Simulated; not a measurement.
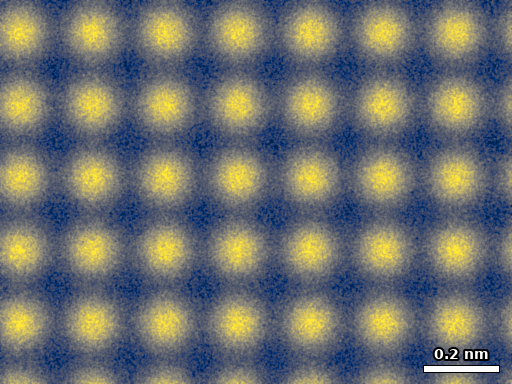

An image along [001] of one of the structures below (computed or model cells, partly hypothetical, each in its standard cell). The image is simulated as a sum over atoms of Z^1.8, blurred by a 1.06 Å probe (no channelling). The probe carries 25 % of its weight in a tail 2.5 times as wide. The display is stretched by a gamma of 0.65; percentages refer to the linear signal. Shot noise was added.

A. Pt
Space group Fm-3m (No. 225). a = 3.972 Å, b = 3.972 Å, c = 3.972 Å, α = 90.00°, β = 90.00°, γ = 90.00°
| atom | site | symmetry | x | y | z |
| --- | --- | --- | --- | --- | --- |
| Pt | 4a | m-3m | 0.0000 | 0.0000 | 0.0000 |

B. W
Space group Im-3m (No. 229). a = 3.183 Å, b = 3.183 Å, c = 3.183 Å, α = 90.00°, β = 90.00°, γ = 90.00°
```json
{"atom": "W", "site": "2a", "symmetry": "m-3m", "x": "0.0000", "y": "0.0000", "z": "0.0000"}
```

C. C
Space group Fd-3m:1 (No. 227). a = 3.572 Å, b = 3.572 Å, c = 3.572 Å, α = 90.00°, β = 90.00°, γ = 90.00°
```tsv
atom	site	symmetry	x	y	z
C	8a	-43m	0.2500	0.7500	0.7500
```

D. Pt
Space group P6_3/mmc (No. 194). a = 2.732 Å, b = 2.732 Å, c = 4.769 Å, α = 90.00°, β = 90.00°, γ = 120.00°
| atom | site | symmetry | x | y | z |
| --- | --- | --- | --- | --- | --- |
| Pt | 2d | -6m2 | 0.3333 | 0.6667 | 0.7500 |

> Which of them gives this image?

A, Pt. Along [001] the projected cells are A 1.99 × 1.99 Å, 90°; B 2.25 × 2.25 Å, 90°; C 1.26 × 1.26 Å, 90°; D 2.73 × 2.73 Å, 120°. The image repeats as A does.

Structure A: the geometry given to an electronic-structure calculation, possibly off equilibrium.

Run times: 4 timed runs behind this needed 5.5 to 38 s of wall time each, on 2 to 4 threads (processor not recorded). The program was a development build.
